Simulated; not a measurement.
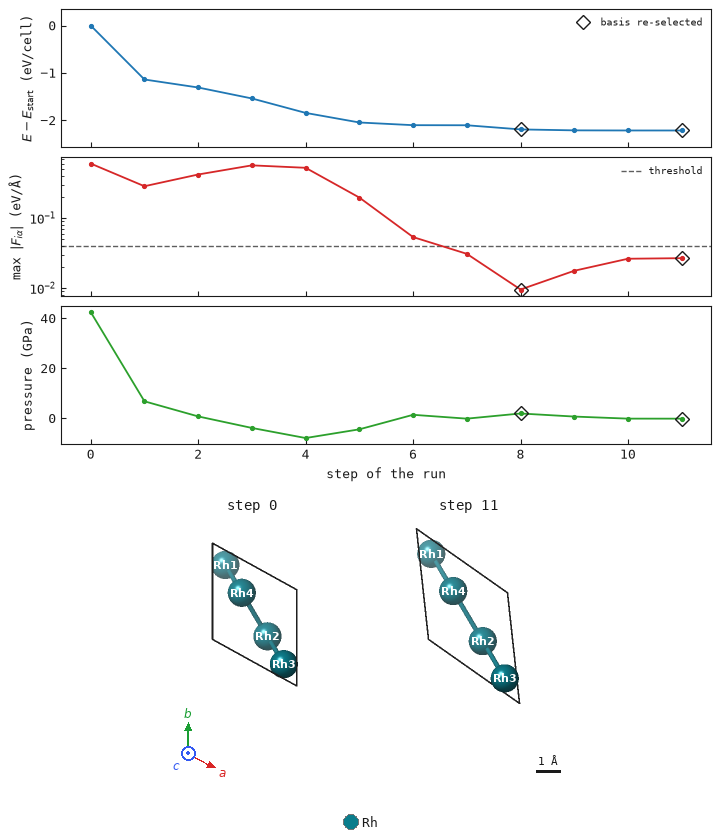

First and last geometry of a relaxation of a crystal of Rh (built on the alpha-gallium_64 type) (coarse preliminary run), with the history of the run. Style: ball-and-stick. Shown: the cell of the calculation, along the c axis.

Case: alpha-gallium type (Cmce, No. 64).

The calculation used an electronic-structure code, DFT PBE, scalar-relativistic, plane waves, PAW. Settings: plane-wave cutoff 420 eV; k-point mesh 6 × 6 × 4; occupations gaussian; smearing width 0.1 eV; no spin polarisation; cell and atoms relaxed; force threshold 0.04 eV/Å; at most 70 steps.

What do the curves and the structures tell?

It converged. The largest moves relative to the cell, 0.31 Å, are those of Rh1, Rh2, Rh3 and Rh4. Rh2 goes roughly along [0 1 3]. Cell: a = b 4.025 → 4.657 Å (+15.7 %), c 4.096 → 3.812 Å (−6.9 %), γ 118.9° → 131.3°. Volume +6.8 %. Near-neighbour distances that change, for instance: Rh1–Rh2 3.380 → 2.704 Å, Rh1–Rh3 2.210 → 2.434 Å, Rh1–Rh2 (another image) 2.481 → 2.704 Å, Rh1–Rh4 2.454 → 2.627 Å. New near contacts form: Rh1–Rh2 (3.38 → 2.70 Å), Rh3–Rh4 (3.38 → 2.70 Å). The space group (tolerance 0.01 Å) goes from Cmce (No. 64) to Fmmm (No. 69). Over 9 accepted moves (11 points after the start) the energy falls by 2.215 eV per cell of the calculation. The largest force component goes from 0.6 to 0.027 eV/Å. The pressure goes from 42.49 to −0.16 GPa. At 2 points the geometry stayed and the basis and grid were re-selected for the new cell (energy shift of 87.7 meV per cell of the calculation at most each time).

```json
{"step": "0", "E − E(0), meV/atom": "0.00", "largest force component, eV/Å": "0.6010", "pressure, GPa": "42.49", "volume, Å³/atom": "14.521", "note": ""}
{"step": "1", "E − E(0), meV/atom": "-284.69", "largest force component, eV/Å": "0.2852", "pressure, GPa": "6.79", "volume, Å³/atom": "16.355", "note": ""}
{"step": "2", "E − E(0), meV/atom": "-326.92", "largest force component, eV/Å": "0.4194", "pressure, GPa": "0.74", "volume, Å³/atom": "16.674", "note": ""}
{"step": "3", "E − E(0), meV/atom": "-384.78", "largest force component, eV/Å": "0.5668", "pressure, GPa": "-3.87", "volume, Å³/atom": "16.680", "note": ""}
{"step": "4", "E − E(0), meV/atom": "-460.95", "largest force component, eV/Å": "0.5230", "pressure, GPa": "-7.91", "volume, Å³/atom": "16.429", "note": ""}
{"step": "5", "E − E(0), meV/atom": "-511.52", "largest force component, eV/Å": "0.1965", "pressure, GPa": "-4.43", "volume, Å³/atom": "15.581", "note": ""}
{"step": "6", "E − E(0), meV/atom": "-525.73", "largest force component, eV/Å": "0.0535", "pressure, GPa": "1.39", "volume, Å³/atom": "15.344", "note": ""}
{"step": "7", "E − E(0), meV/atom": "-526.15", "largest force component, eV/Å": "0.0309", "pressure, GPa": "-0.15", "volume, Å³/atom": "15.454", "note": ""}
{"step": "8", "E − E(0), meV/atom": "-548.08", "largest force component, eV/Å": "0.0095", "pressure, GPa": "1.91", "volume, Å³/atom": "15.454", "note": "same geometry, new basis"}
{"step": "9", "E − E(0), meV/atom": "-553.08", "largest force component, eV/Å": "0.0177", "pressure, GPa": "0.68", "volume, Å³/atom": "15.470", "note": ""}
{"step": "10", "E − E(0), meV/atom": "-553.68", "largest force component, eV/Å": "0.0263", "pressure, GPa": "-0.15", "volume, Å³/atom": "15.512", "note": ""}
{"step": "11", "E − E(0), meV/atom": "-553.76", "largest force component, eV/Å": "0.0267", "pressure, GPa": "-0.16", "volume, Å³/atom": "15.512", "note": "same geometry, new basis"}
```

Limits of the set-up: the k-point mesh may be coarse for a cell with partly filled bands.

The PBE cell relaxation behind this (4 atoms in its input) took 56 s of wall time on one thread (processor not recorded). The program was a development build.
